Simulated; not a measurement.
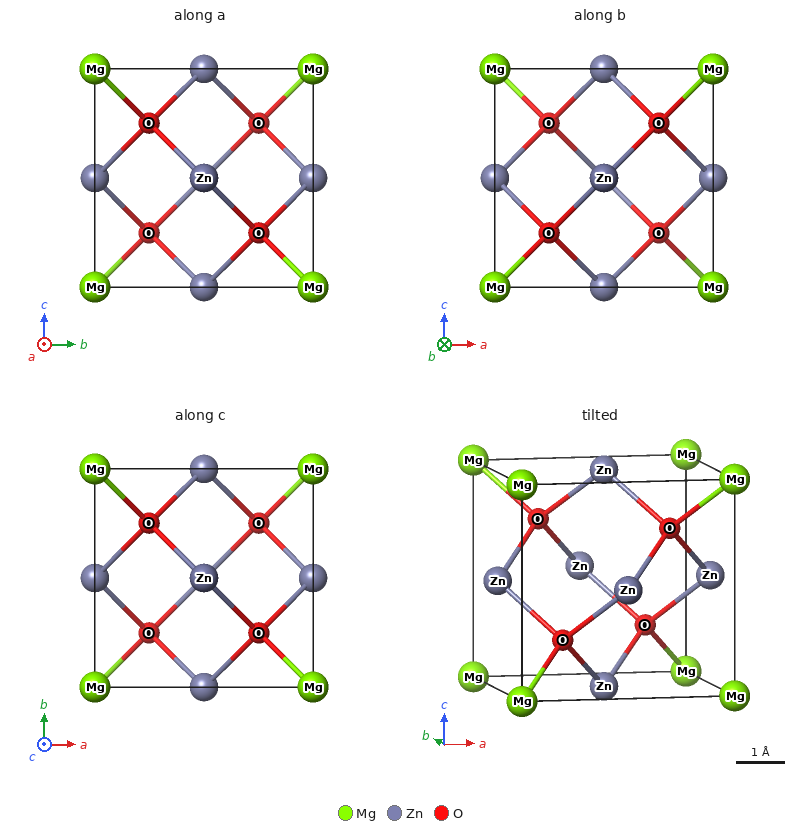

This ball-and-stick model is shown along the a axis, along the b axis, along the c axis and slightly off an axis. The wireframe shows the conventional unit cell.

Lattice parameters: a = 4.614 Å, b = 4.614 Å, c = 4.614 Å, α = 90.00°, β = 90.00°, γ = 90.00°. Put a along x and b in the xy plane.

> Transcribe the picture into a POSCAR file, with free fractional coordinates to two decimals.

```
Mg Zn O
1.0
     4.614    0.000    0.000
     0.000    4.614    0.000
     0.000    0.000    4.614
Mg Zn O
1 3 4
Direct
  0.00 0.00 0.00
  0.50 0.00 0.50
  0.50 0.50 0.00
  0.00 0.50 0.50
  0.25 0.75 0.75
  0.25 0.25 0.25
  0.75 0.75 0.25
  0.75 0.25 0.75
```

The model was built from a structure type filled with these elements by a generator (whether the compound takes this form wasn't checked). The atoms were relaxed in a fixed cell with DFT PBE, scalar-relativistic, plane waves, PAW.

Cost: the PBE elastic-constant run behind this (8 atoms in its input) took 4.2 min of wall time on one thread of Intel Xeon 6975P-C (Granite Rapids), with a peak memory of 0.7 GiB. The host was shared, and the program was a development build.
